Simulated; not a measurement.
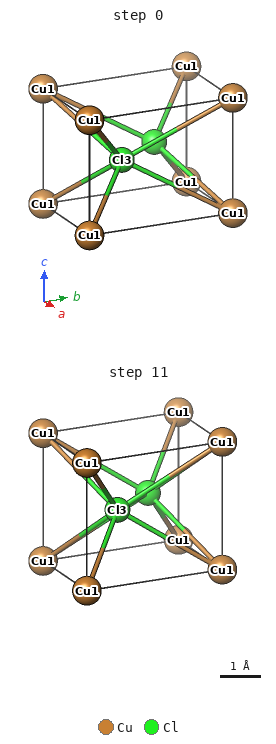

The structure of crystalline CuCl2 (a generated structure, set up in P6/mmm) before (top) and after (bottom) a relaxation, at one scale.

The picture is a ball-and-stick view of the cell of the calculation, seen slightly off an axis.

Computed with an electronic-structure code, DFT PBE, scalar-relativistic, plane waves, PAW. (plane-wave cutoff 420 eV; k-point mesh 12 × 12 × 16; occupations gaussian; smearing width 0.1 eV; collinear spin; cell and atoms relaxed; force threshold 0.01 eV/Å; at most 80 steps)

**Describe what moved and what it gained.**

No atom moves by more than 0.005 Å relative to the cell. The drawn cell changes as follows: a = b 4.958 → 4.683 Å (−5.5 %), c 2.925 → 3.244 Å (+10.9 %); the volume changes by −1.1 %. Some distances before and after: Cl–Cl 2.925 → 3.244 Å, Cl–Cl 2.863 → 2.704 Å, Cl–Cu 3.215 → 3.153 Å. The space group stays P6/mmm (No. 191). After 9 accepted moves (11 points after the start) the energy has fallen by 44.2 meV per atom. All forces vanish by symmetry, so only the cell relaxes. Pressure: −1.05 GPa at the start and 0.01 GPa at the end. The SCF was repeated twice at an unchanged geometry on a basis and grid sized afresh for the cell, which shifted the energy by 0.2 meV per atom at most. The program noted that the starting moments weren't kept.

The PBE cell relaxation behind this (3 atoms in its input) needed 9.6 min (wall time) on one thread of AMD EPYC 7R43 (Zen 3), with a peak memory of 0.66 GiB. Launch command: `dft run input.yaml --threads 1 --pin off --max-ram 2048MiB --backend cpu --events-out ev --progress --plain --runs-dir out`. The host was shared with other jobs. The program was a development build.
